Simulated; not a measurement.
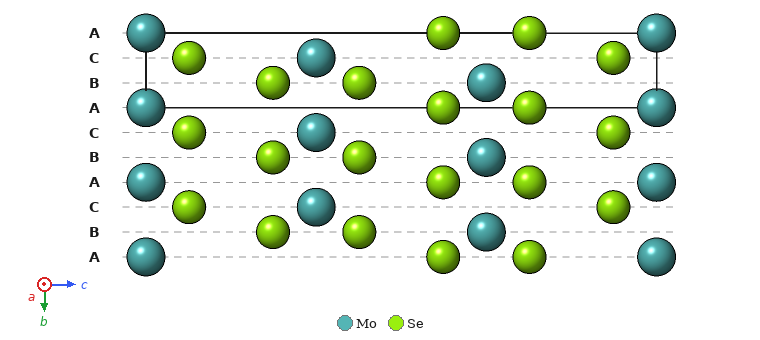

Projection along an edge of the hexagonal mesh, stacking direction c to the right. The dashed lines mark the three columns A (0, 0), B (1/3, 2/3) and C (2/3, 1/3). The sequence starts with the first layer at or above the cell's origin.

MoSe₂ (space group R3m, No. 160): the input geometry of an electronic-structure calculation (not necessarily at equilibrium); the starting structure was generated, so it need not be a known form of this composition.

List the layers of one repeat.

Answer. Mo(A) – Se(C) – Se(B) – Mo(C) – Se(B) – Se(A) – Mo(B) – Se(A) – Se(C) (nine layers in 19.60 Å).

How are the Se layers alone stacked?

Answer. Se layers alone: CBBAAC, a sequence in which some neighbouring layers lie directly above each other.

Which positions between or in the Se layers do the other atoms fill?

Answer. Mo: three trigonal-prismatic sites in each hexagonal cell. Three of the six gaps between Se layers are empty, 3.22 Å wide.

What short polytype symbol fits?

Answer. Polytype symbol 3R, the symbol of a layered MX2 polytype (number of slabs in the repeat and lattice).

Heights of the layers:

```csv
layer,atoms (column),height (Å),to next (Å)
1,Mo(A),0.00,1.66
2,Se(C),1.66,3.22
3,Se(B),4.88,1.66
4,Mo(C),6.53,1.66
5,Se(B),8.19,3.22
6,Se(A),11.41,1.66
7,Mo(B),13.07,1.66
8,Se(A),14.72,3.22
9,Se(C),17.94,1.66
```

Time and hardware: the HSE06 single point behind this (3 atoms in its input) took 28 s on 4 threads (processor not recorded). The command was `dft run input.yaml --threads 4 --pin off --max-ram 3686MiB --backend cpu --events-out ev --progress --plain --runs-dir out`. The program was a development build.
